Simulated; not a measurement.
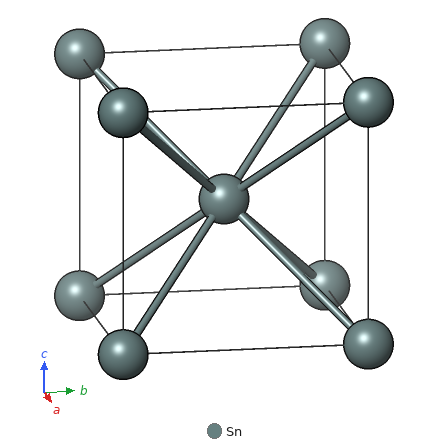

System: Sn, space group Im-3m (No. 229). The picture shows the conventional cell.

Starting cell:
```
CELL_PARAMETERS angstrom
-1.86784 1.86784 1.86784
1.86784 -1.86784 1.86784
1.86784 1.86784 -1.86784
ATOMIC_POSITIONS crystal
Sn 0.00000 0.00000 0.00000
```

How it was computed, with an electronic-structure code: plane-wave DFT, scalar-relativistic PAW made under PBE with cores redone for the functional, no dispersion; the given relaxed cell is scaled uniformly, energy at zero smearing counts from the unscaled cell, pressure at the given Fermi-Dirac smearing is positive in compression. Level: PBEsol, no spin polarisation.

- wave cutoff: 420 eV
- smearing width: 0.1 eV
- k mesh: 13×13×13

V(given) is 26.07 Å³/atom.

What does the calculation give for the energy change per atom and pressure against V/V(given)? The V/V(given) takes the values 0.88, 0.92, 0.96, 1.00, 1.04, 1.08, 1.12.

A third-order Birch–Murnaghan fit gives V0 = 26.19 Å³/atom, B0 = 54.8 GPa and B′ = 4.8. The energy change per atom is 89.23 meV at V/V(given) 0.88 and 47.58 meV at 1.12; the lowest computed point is at V/V(given) 1.00 (0.00 meV). The pressure falls from 10.05 GPa at V/V(given) 0.88 to −4.61 GPa at 1.12, and changes sign near 1.01.

```csv
V/V(given),energy change per atom (meV),pressure (GPa)
0.88,89.23,10.05
0.92,37.74,6.01
0.96,9.63,2.81
1.00,0.00,0.28
1.04,5.01,-1.73
1.08,21.67,-3.33
1.12,47.58,-4.61
```

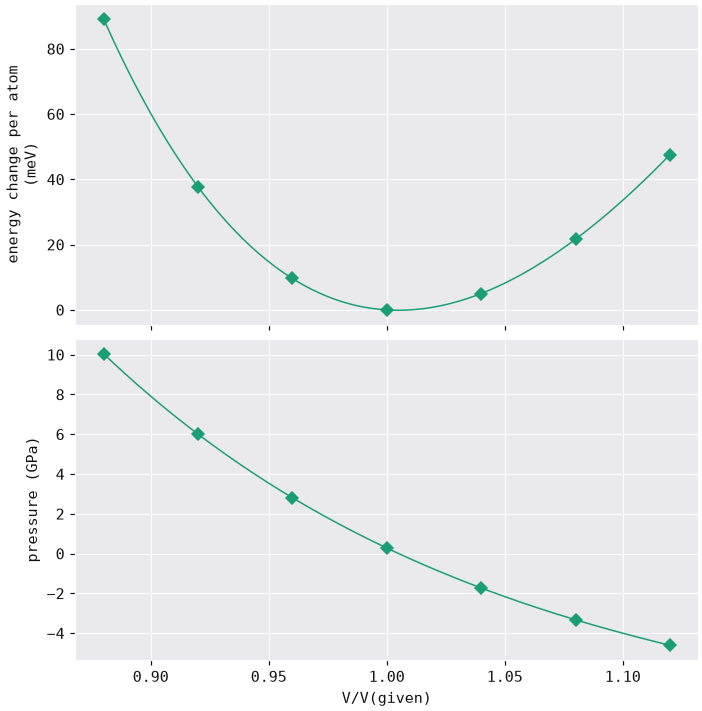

Run times: 7 timed runs behind this (PBEsol equation of state) needed 0.88 to 1.4 s of wall time each (median 1.2 s), on 2 threads of Arm Neoverse V1. The hosts were shared, so the times are rough. The program was a development build.
